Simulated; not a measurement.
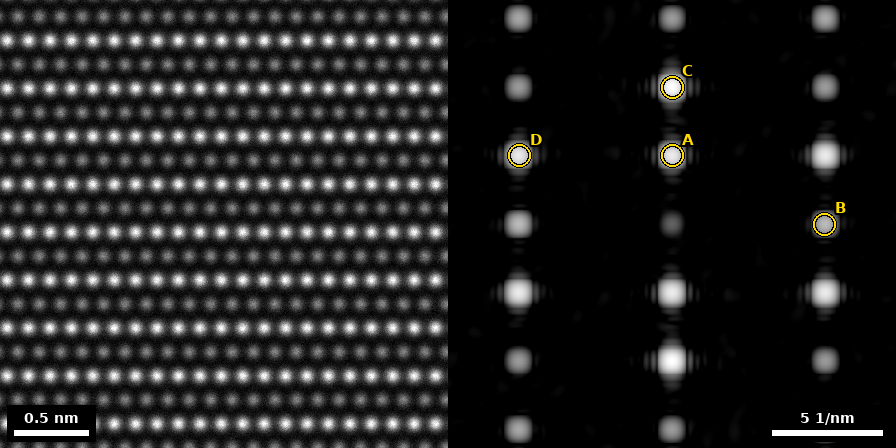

Integrated-DPC-like image of a crystal. Simulated as the projected potential of neutral atoms (B = 0.3 Å²) blurred by a 0.54 Å probe, the thin-sample limit of integrated differential phase contrast. Shot noise was added.

The right panel is the modulus of the image's Fourier transform on a logarithmic scale.

### Which lattice spacings do the marked spots stand for, and what angle do A and B enclose?

A: 3.2 Å, B: 1.4 Å, C: 1.6 Å, D: 1.3 Å; A and B enclose about 90°.

The crystal is GdCl3 (Fm-3m, No. 225) along [210]; the spots are (0 0 -2), (2 -4 0), (0 0 -4) and (-2 4 -2). Model: the input geometry of a calculation; the starting structure was generated, so it need not be a known form of this composition.

Cost: the PBEsol single point behind this (4 atoms in its input) needed 6.2 s of wall time on 4 threads (processor not recorded). The program was a development build.
